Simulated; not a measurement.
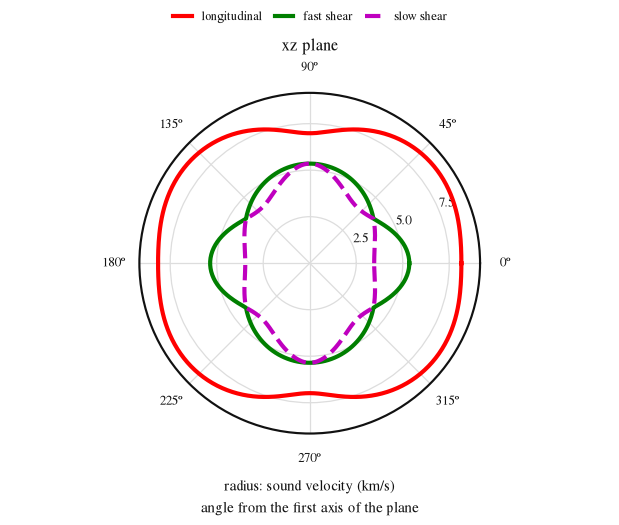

**Figure.** Sound velocities against the direction of travel in the xz plane, from the elastic constants and the density for AlGa₃N₄, space group P-4m2 (No. 115) (cell built by us, not taken from a database).

Along x the longitudinal wave runs at 8.15 km/s and the transverse ones at 5.35 and 3.46 km/s; along y the longitudinal wave runs at 8.15 km/s and the transverse ones at 5.35 and 3.46 km/s; along z the longitudinal wave runs at 6.99 km/s and the transverse ones at 5.35 and 5.35 km/s; along x + y they run at 7.04, 5.37 and 5.35 km/s (density 5.28 g/cm³). Over all directions E runs from 165 to 354 GPa, a ratio of 2.2. E is 277 GPa along x, 277 GPa along y and 165 GPa along z, and 260 GPa along the body diagonal x + y + z. The Hill averages are K = 177 GPa and G = 106 GPa, Poisson's ratio 0.25; K/G = 1.67.

Computed with an electronic-structure code: elastic stress-strain coefficients at zero temperature from small strains of the given cell, Voigt order xx yy zz yz xz xy, Cartesian axes of the cell vectors; plane waves with PAW datasets, Γ-centred k mesh. Level: PBE, no spin polarisation.

wave cutoff 420 eV; k mesh 8×8×4; occupations fixed; ions relaxed; strain amplitude 0.002.

The given structure:
```xyz
8
Lattice="3.1928 0.0000 0.0000 0.0000 3.1928 0.0000 0.0000 0.0000 9.0083" Properties=species:S:1:pos:R:3 pbc="T T T"
Al    1.5964    1.5964    4.5041
Ga    0.0000    0.0000    6.7155
Ga    0.0000    0.0000    2.2928
Ga    1.5964    1.5964    0.0000
N     1.5964    0.0000    5.5581
N     0.0000    1.5964    3.4502
N     1.5964    0.0000    1.1451
N     0.0000    1.5964    7.8632
```

Input of the run:
```
crystal:
  lattice:
    - [3.1927503386, 0.0, 0.0]
    - [0.0, 3.1927503386, 0.0]
    - [0.0, 0.0, 9.0082970782]
  atoms:
    - { symbol: Al, position: [0.5, 0.5, 0.5] }
    - { symbol: Ga, position: [0.0, 0.0, 0.7454788906] }
    - { symbol: Ga, position: [0.0, 0.0, 0.2545211094] }
    - { symbol: Ga, position: [0.5, 0.5, 0.0] }
    - { symbol: "N", position: [0.5, 0.0, 0.616993343] }
    - { symbol: "N", position: [0.0, 0.5, 0.383006657] }
    - { symbol: "N", position: [0.5, 0.0, 0.1271170335] }
    - { symbol: "N", position: [0.0, 0.5, 0.8728829665] }
basis:
  ecutwfc: 420
kpoints:
  mp_grid: { grid: [8, 8, 4] }
hamiltonian:
  xc: pbe
scf:
  occupations: { method: fixed }
output:
  forces: true
  stress: true
  eigenvalues: true
  polarization: {}
elastic:
  mode: relaxed_ion
  stencil: two_point
```

Launched with:
```bash
dft run input.yaml --threads 1 --pin off --max-ram 2560MiB --backend cpu --events-out ev --progress --plain --runs-dir out
```
